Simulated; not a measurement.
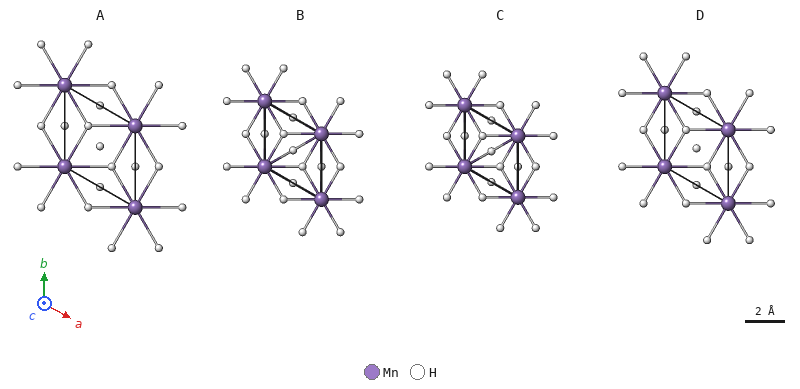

4 geometries from one relaxation of crystalline MnH₅ (a generated structure, set up in P6/mmm) (coarse preliminary run), in shuffled order. A ball-and-stick model of the cell of the calculation, seen along the c axis.

Method: DFT PBE, scalar-relativistic, plane waves, PAW. Set-up: plane-wave cutoff 420 eV; k-point mesh 6 × 6 × 6; occupations gaussian; smearing width 0.1 eV; collinear spin; cell and atoms relaxed; force threshold 0.04 eV/Å; at most 70 steps.

**Put them in the order of the run, from the start to the converged end.**

A, D, B, C. They are steps 0, 2, 4, 8, at +3.417 eV per cell of the calculation, +1.529 eV per cell of the calculation, +0.184 eV per cell of the calculation relative to the last. After 7 accepted moves (8 points after the start) the energy has fallen by 3.417 eV per cell of the calculation. All forces vanish by symmetry, so only the cell relaxes. The pressure goes from −21.23 to −0.27 GPa. The SCF was repeated once at an unchanged geometry on a basis and grid sized afresh for the cell, which shifted the energy by 13.1 meV per cell of the calculation at most. No atom moves by more than 0.005 Å relative to the cell. The volume changes by −54.2 %, with a = b 4.197 → 3.167 Å (−24.5 %), c 3.436 → 2.764 Å (−19.5 %). Some distances before and after: Mn–Mn 3.436 → 2.764 Å, H–Mn 2.712 → 2.102 Å, H–Mn 2.423 → 1.829 Å. New near contacts form, among them: H–Mn (2.71 → 2.10 Å). The space group stays P6/mmm (No. 191). Cost: 59 s on 1 thread of Intel(R) Xeon(R) Processor @ 2.50GHz (Skylake/Cascade Lake), on a shared host, peak memory 0.37 GiB.
